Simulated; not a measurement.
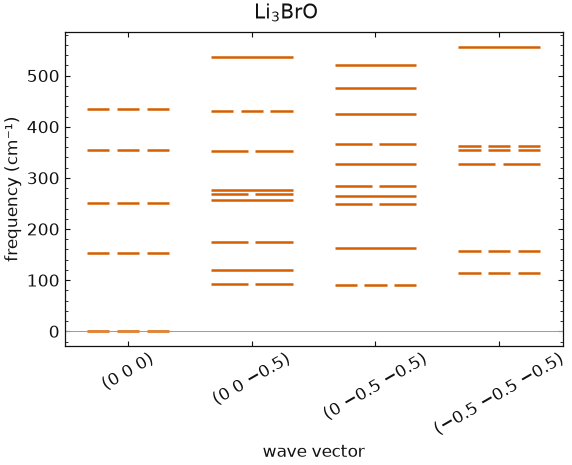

The plot gives the computed phonon frequencies at several wave vectors (in fractions of the reciprocal vectors of the given cell) for Li₃BrO, space group Pm-3m (No. 221) (cell built by us, not taken from a database). Imaginary frequencies are drawn as negative.

Structure:
```xyz
5
Lattice="3.9868 0.0000 0.0000 0.0000 3.9868 0.0000 0.0000 0.0000 3.9868" Properties=species:S:1:pos:R:3 pbc="T T T"
Li    0.0000    1.9934    1.9934
Li    1.9934    0.0000    1.9934
Li    1.9934    1.9934    0.0000
Br    0.0000    0.0000    0.0000
O     1.9934    1.9934    1.9934
```

Computed with an electronic-structure code: harmonic phonon frequencies at the irreducible points of a q mesh with atoms at rest in the given cell, q in fractions of the reciprocal cell vectors, no long-range term at q = 0, imaginary frequencies are negative, the first points where there are many; plane waves with PAW datasets. Level: PBE, no spin polarisation.

wave cutoff 420 eV; k mesh 6×6×6; occupations fixed; pressure 0 GPa; phonon method linear response; q mesh 2×2×2.

Is the structure dynamically stable by these modes?

No frequency is imaginary, so the structure is stable to these displacements at the wave vectors computed.

Where does the highest mode lie?

The highest mode among the wave vectors computed lies at 556.6 cm⁻¹, at (−0.5 −0.5 −0.5) (at the zone centre itself the field of polar modes is left out).

The computed values:

```tsv
at	frequency (cm⁻¹)
(0 0 0)	0.0
(0 0 0)	0.0
(0 0 0)	0.0
(0 0 0)	153.6
(0 0 0)	153.6
(0 0 0)	153.6
(0 0 0)	250.4
(0 0 0)	250.4
(0 0 0)	250.4
(0 0 0)	355.4
(0 0 0)	355.4
(0 0 0)	355.4
(0 0 0)	435.2
(0 0 0)	435.2
(0 0 0)	435.2
(0 0 -0.5)	93.1
(0 0 -0.5)	93.1
(0 0 -0.5)	120.2
(0 0 -0.5)	174.6
(0 0 -0.5)	174.6
(0 0 -0.5)	256.8
(0 0 -0.5)	268.6
(0 0 -0.5)	268.6
(0 0 -0.5)	276.8
(0 0 -0.5)	352.3
(0 0 -0.5)	352.3
(0 0 -0.5)	429.8
(0 0 -0.5)	429.8
(0 0 -0.5)	430.2
(0 0 -0.5)	535.9
(0 -0.5 -0.5)	89.6
(0 -0.5 -0.5)	92.3
(0 -0.5 -0.5)	92.3
(0 -0.5 -0.5)	163.6
(0 -0.5 -0.5)	248.5
(0 -0.5 -0.5)	248.5
(0 -0.5 -0.5)	263.9
(0 -0.5 -0.5)	285.0
(0 -0.5 -0.5)	285.0
(0 -0.5 -0.5)	327.2
(0 -0.5 -0.5)	367.2
(0 -0.5 -0.5)	367.2
(0 -0.5 -0.5)	425.4
(0 -0.5 -0.5)	474.8
(0 -0.5 -0.5)	520.2
(-0.5 -0.5 -0.5)	114.0
(-0.5 -0.5 -0.5)	114.0
(-0.5 -0.5 -0.5)	114.0
(-0.5 -0.5 -0.5)	156.1
(-0.5 -0.5 -0.5)	156.1
(-0.5 -0.5 -0.5)	156.1
(-0.5 -0.5 -0.5)	327.8
(-0.5 -0.5 -0.5)	327.8
(-0.5 -0.5 -0.5)	354.5
(-0.5 -0.5 -0.5)	354.5
(-0.5 -0.5 -0.5)	354.5
(-0.5 -0.5 -0.5)	361.9
(-0.5 -0.5 -0.5)	361.9
(-0.5 -0.5 -0.5)	361.9
(-0.5 -0.5 -0.5)	556.6
```

The PBE phonon run behind this needed 5.6 min of wall time on one thread of Intel Xeon at 2.5 GHz (Skylake/Cascade Lake), with a peak memory of 0.69 GiB. Launch command: `dft run input.yaml --threads 1 --pin off --max-ram 2560MiB --backend cpu --events-out ev --progress --plain --runs-dir out`. The host was shared, and the program was a development build.
